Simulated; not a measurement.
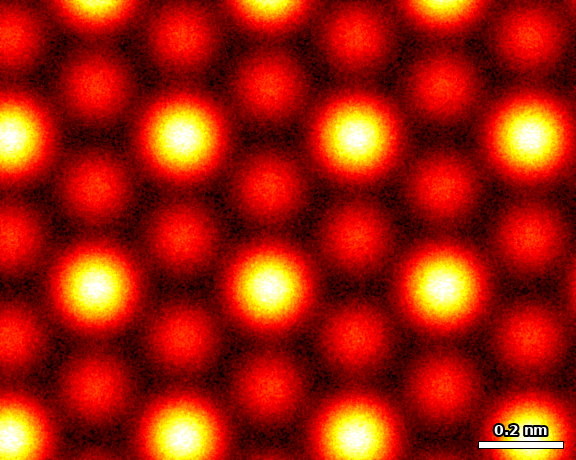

Z-contrast image of DyGa₂. Simulation: incoherent imaging, intensity Z^1.6 per atom, probe width 1.30 Å, thin sample. The display is stretched by a gamma of 0.65; percentages refer to the linear signal. Shot noise was added.

### What two-dimensional lattice does the image show, and how large is its cell?

The pattern repeats on a hexagonal net with a repeat of 4.2 Å.

### Which plane group does this projection have?

p6mm: sixfold points with mirror lines through them.

### How many columns does the smallest repeating cell hold, and how many levels of brightness?

3 columns in the primitive cell of 15.4 Å², with 2 levels of brightness (about 100, 25 % of the brightest, counted from the darkest point).

The crystal is DyGa2 (P6/mmm, No. 191) seen along [001]. Atomic positions: coordinates from a relaxation at fixed volume with the program, DFT PBEsol, scalar-relativistic, plane waves, PAW.

Time and hardware: the PBEsol fixed-volume relaxation behind this (3 atoms in its input) needed 15 s of wall time on 4 threads (processor not recorded). The program was a development build.
